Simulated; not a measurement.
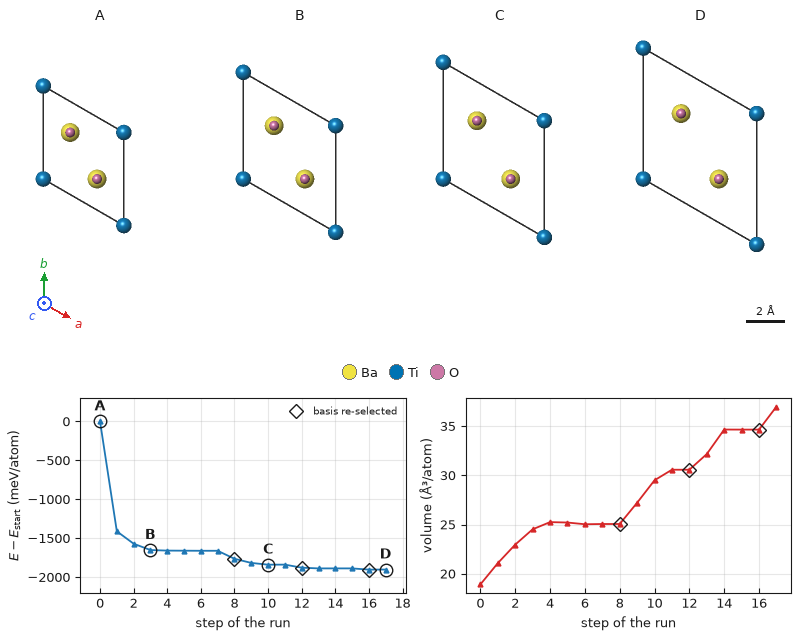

Frames of a relaxation of a crystal of Ba2TiO4 (a generated structure, set up in P6/mmm) (coarse preliminary run), marked on the history of the run. A ball-and-stick model of the cell of the calculation, seen along the c axis.

Computed with an electronic-structure code, DFT PBE, scalar-relativistic, plane waves, PAW. Settings: plane-wave cutoff 420 eV; k-point mesh 6 × 6 × 4; occupations gaussian; smearing width 0.1 eV; collinear spin; cell and atoms relaxed; force threshold 0.04 eV/Å; at most 70 steps.

Q: Describe the path.

A: The run was cut off at its time limit before it had confirmed the relaxation, so the last structure need not be the relaxed one. The largest moves relative to the cell, 0.18 Å, are those of O atoms. Ti and Ba stay in place. The drawn cell changes as follows: a = b 4.989 → 7.018 Å (+40.7 %), c 6.142 → 6.069 Å (−1.2 %); the volume changes by +95.5 %. Some distances before and after: Ba–Ba 2.880 → 4.052 Å, Ba–Ti 2.880 → 4.052 Å, O–O 0.991 → 1.345 Å, Ba–O 2.575 → 2.362 Å. The space group stays P6/mmm (No. 191). Over 14 accepted moves (17 points after the start) the energy falls by 1902 meV per atom. The largest force component goes from 41 to 0.076 eV/Å. Pressure: 48.23 GPa at the start and −0.06 GPa at the end. The SCF was repeated 3 times at an unchanged geometry on a basis and grid sized afresh for the cell, which shifted the energy by 103 meV per atom at most. Cost: 11 min on 1 thread of Arm Neoverse V1 (shared host), peak memory 0.76 GiB. From step 0 to 3: O atoms move most (0.15 Å), volume +29.6 %, energy −1652 meV per atom. From step 3 to 10: O atoms move most (0.02 Å), volume +20.3 %, energy −188 meV per atom. From step 10 to 17: volume +25.4 %, energy −62.5 meV per atom.

Limits of the set-up: layers or molecules are held without a dispersion correction, so any spacing between them is unreliable.
